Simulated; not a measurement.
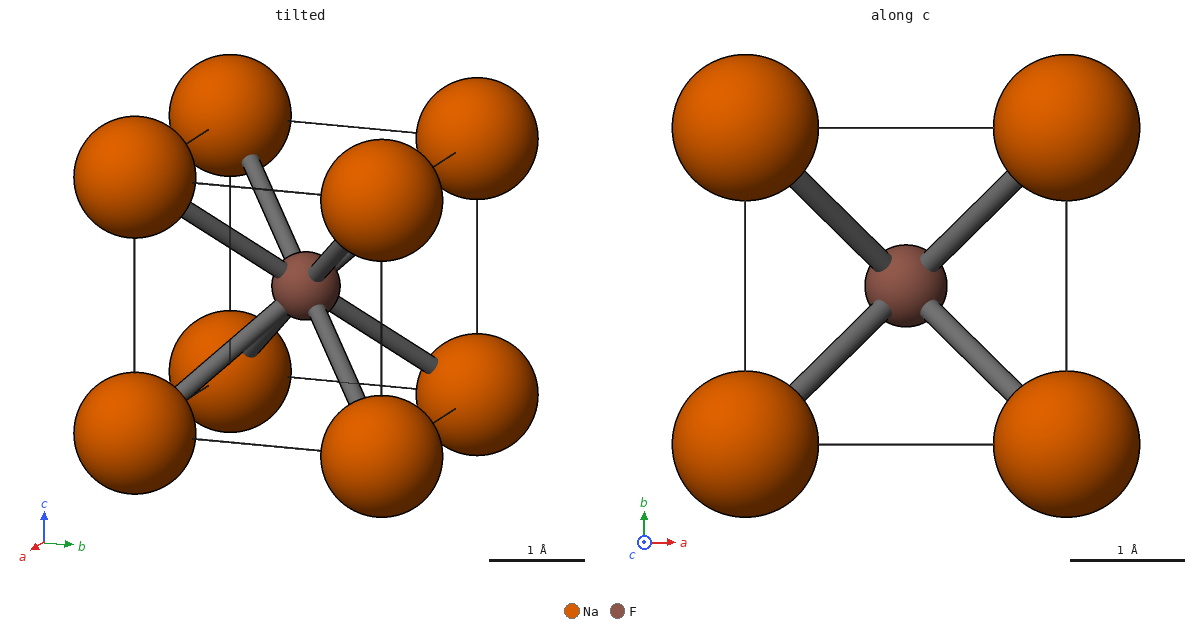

The crystal in a ball-and-stick representation, seen slightly off an axis and along the c axis. The lines enclose the unit cell; boundary atoms appear with their images.

NaF, a = 2.835 Å, b = 2.793 Å, c = 2.793 Å, α = 90.00°, β = 90.00°, γ = 90.00°. Strictly the space group is P4/mmm (No. 123, within 0.01 Å). It is a distorted form of a primitive cubic structure, space group Pm-3m (No. 221) within 0.25 Å: caesium chloride (CsCl, B2) type. Its origin is a structure type filled with these elements by a generator (whether the compound takes this form wasn't checked). The cell was then strained or its atoms displaced on purpose. It was run through an electronic-structure code as a DFT input.

This one geometry was computed with an electronic-structure code (DFT, plane waves, PAW) at three levels of theory: HSE06, PBE and r2SCAN. It was relaxed with r2SCAN and then strained.

Which level gives the highest pressure at this volume, and what does that say about its equilibrium volume?

Highest: PBE (3.4 GPa), which points to the largest equilibrium volume. Lowest, with the smallest volume: r2SCAN (-0.8 GPa). Levels within 0.5 GPa of each other can't be told apart.

How does the band gap change with the level of theory?

PBE: a gap of 6.00 eV, indirect; r2SCAN: a gap of 6.93 eV, indirect; HSE06: a gap of 8.20 eV, indirect.

Collect the results in a table.

| level | cutoff (eV) | k-mesh of the run's cell | gap (eV) | pressure (GPa) |
| --- | --- | --- | --- | --- |
| HSE06 | 420 | 6×6×6 | 8.20 | 0.9 |
| PBE | 420 | 10×10×10 | 6.00 | 3.4 |
| r2SCAN | 500 | 10×10×10 | 6.93 | -0.8 |

Gaps are taken on the k-mesh, the band path or extra points of each run.

Wall-clock times with 2 atoms in the input: PBE single point, 2.1 s; r2SCAN single point, 4.1 s; HSE06 single point, 32 s. They ran on 4 threads (processor not recorded). Launch command: `dft run input.yaml --threads 4 --pin off --max-ram 3686MiB --backend cpu --events-out ev --progress --plain --runs-dir out`. The times give a sense of scale, and aren't a controlled comparison. The program was a development build.
